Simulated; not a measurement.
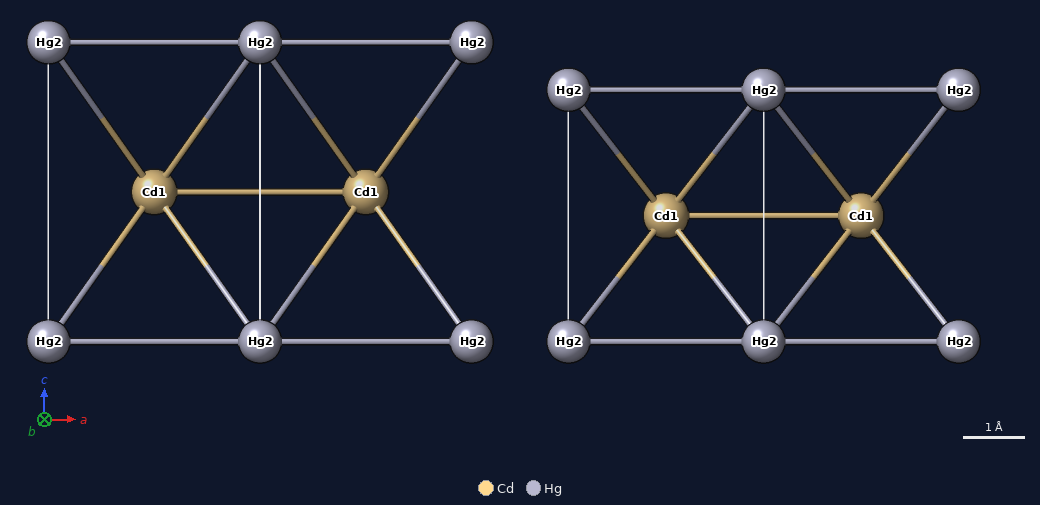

Two geometries of solid CdHg (a generated structure, set up in P4/mmm), drawn at one scale. One is the start of a relaxation, the other its converged end. Style: ball-and-stick. Shown: the cell of the calculation, repeated 2 × 1 × 1 with one cell outlined, along the b axis.

Computed with DFT PBEsol, scalar-relativistic, plane waves, PAW. Set-up: plane-wave cutoff 420 eV; k-point mesh 12 × 12 × 8; occupations gaussian; smearing width 0.1 eV; no spin polarisation; cell and atoms relaxed; force threshold 0.005 eV/Å; at most 80 steps.

Which one is relaxed?

Answer. The right one is the relaxed one. Over 10 accepted moves (15 points after the start) the energy falls by 0.484 eV per cell of the calculation. All forces vanish by symmetry, so only the cell relaxes. The pressure goes from −5.27 to −0.03 GPa. The line search rejected the trial steps at points 3, 7, 8, 10 of the run, counted from 0. At 1 point the geometry stayed and the basis and grid were re-selected for the new cell (energy shift of 2.4 meV per cell of the calculation at most each time). The atoms keep their places relative to the cell (all moves are under 0.005 Å). The volume changes by −28.4 %, with a = b 3.500 → 3.229 Å (−7.8 %), c 4.950 → 4.165 Å (−15.9 %). Among the contacts that change: Cd1–Hg2 3.500 → 3.090 Å, Hg2–Hg2 3.500 → 3.229 Å, Cd1–Cd1 3.500 → 3.229 Å. The space group stays P4/mmm (No. 123).

Timing: a run of the PBEsol cell relaxation behind this (2 atoms in its input) took 2 min of wall time on one thread (processor not recorded). The program was a development build.
